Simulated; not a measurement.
Ag2O3

```
Ag O
1.0
     5.08114    0.00000    0.00000
     0.00000    5.08114    0.00000
     0.00000    0.00000    5.08114
Ag O
4 6
Direct
  0.25000 0.25000 0.25000
  0.25000 0.75000 0.75000
  0.75000 0.75000 0.25000
  0.75000 0.25000 0.75000
  0.00000 0.50000 0.50000
  0.00000 0.50000 0.00000
  0.50000 0.00000 0.50000
  0.00000 0.00000 0.50000
  0.50000 0.00000 0.00000
  0.50000 0.50000 0.00000
```

Space group Pn-3m; a generated structure, not necessarily the stable one.

Method: DFT PBE, scalar-relativistic, plane waves, PAW.

In a PAW calculation such maps are meaningful between the atoms, not at the nuclei.

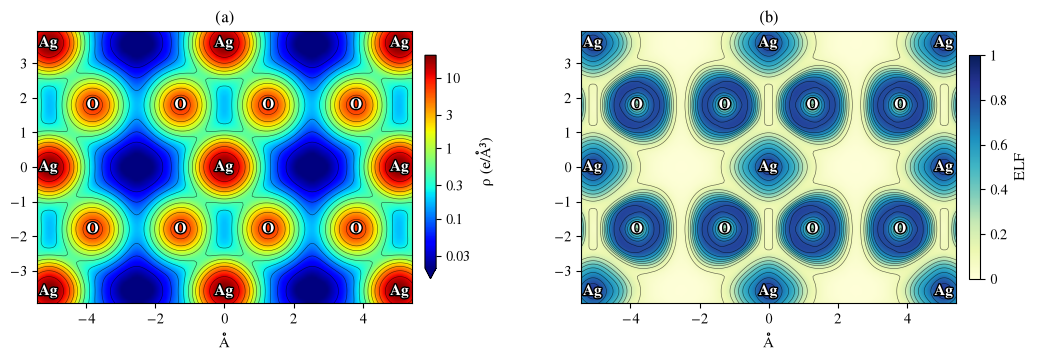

Figure 1. (a) valence electron density; (b) ELF on the (011̄) plane of the conventional cell.

Read the bonding off the picture.

Answer.
- Atoms in the plane: Ag and O.
- Ag–O (2.20 Å): the density is about 0.52 e/Å³ at the midpoint; the ELF peaks at about 0.85 in the valence shell of O, 0.6 Å from its nucleus, and drops to about 0.15 between the two atoms: no localised pair shows between them.
- Between the atoms the lowest density in this plane is 0.01 e/Å³.
- The features right at Ag lie inside the PAW spheres, where the map follows smoothed inner orbitals and isn't to be read closely.

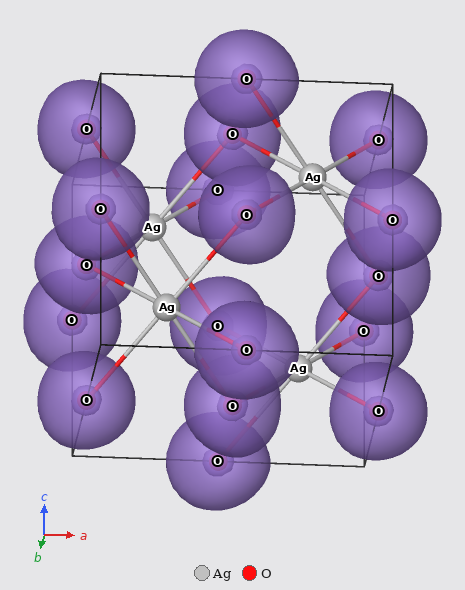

Figure 2. Isosurface of the electron localisation function at 0.6 (purple), seen at an oblique angle. Core shells and regions of very low density are left out. Sticks mark near contacts.

Describe the localisation domains.

Answer. At this value the surface marks out six regions wrapped around O (the valence shell of each), counted in one cell of 10 atoms. Any copies at cell faces, edges or corners count once.

Does the calculation give a band gap?

Answer. It has no gap at the Fermi level at this level of theory.

What Bader charges does the calculation give?

Answer. Electrons move from Ag towards O. Bader charges: Ag +1.08 and O −0.72 e.

The PBE single point behind this (10 atoms in its input) took 3.8 min of wall time on one thread of Intel Xeon at 2.5 GHz (Skylake/Cascade Lake), with a peak memory of 0.72 GiB. The command was `dft run input.yaml --threads 1 --pin off --max-ram 2560MiB --backend cpu --events-out ev --progress --plain --runs-dir out`. The host was shared with other jobs. The program was a development build.
